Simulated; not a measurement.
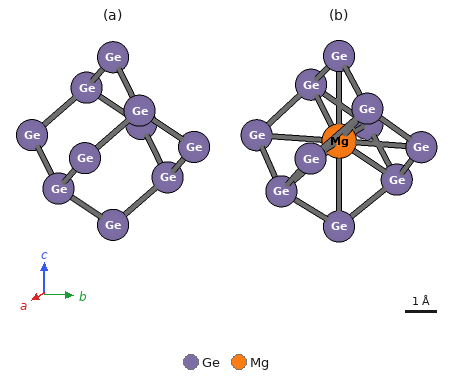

Left: perfect Ge. Right: the same region with one point defect, after relaxing the atoms in a supercell of 64 sites. A ball-and-stick model of the atoms within 3.8 Å of one point, seen slightly off an axis.

All numbers below come from DFT, PBEsol, PAW, plane waves. (plane-wave cutoff 420 eV; k-point mesh 1 × 1 × 1; mesh shifted by (0.25, 0.25, 0.25); no spin polarisation) Fermi-Dirac smearing of 0.01 eV. A uniform background neutralises the charged cell. The axes drawn are those of the host's conventional cell.

Question: Which defect is it?

Answer: An extra magnesium atom is put between the host's atoms (an interstitial).

The charge state of the cell is +2.

Question: What does the relaxation do around it?

Answer: The Mg atom starts at a place that has, in the undisturbed host, about 10 Ge at 2.45 to 2.84 Å around it and ends with 10 Ge at 2.60 to 2.90 Å. Of the host's atoms, a germanium atom moves furthest from its site, by 0.17 Å.

Limits of the set-up: the cell is charged, on a uniform background, and energies carry no finite-size correction.

The PBEsol relaxation behind this (65 atoms in its input) took 6.7 s of wall time on one NVIDIA GB300 GPU, with 8 threads of Arm Neoverse V2. The command was `dft run in.yaml --threads 8 --pin off --max-ram 118750MiB --runs-dir r --events-out ev --progress --plain --backend cuda --devices 0,`. The machine was shared with other jobs. The program was a development build.
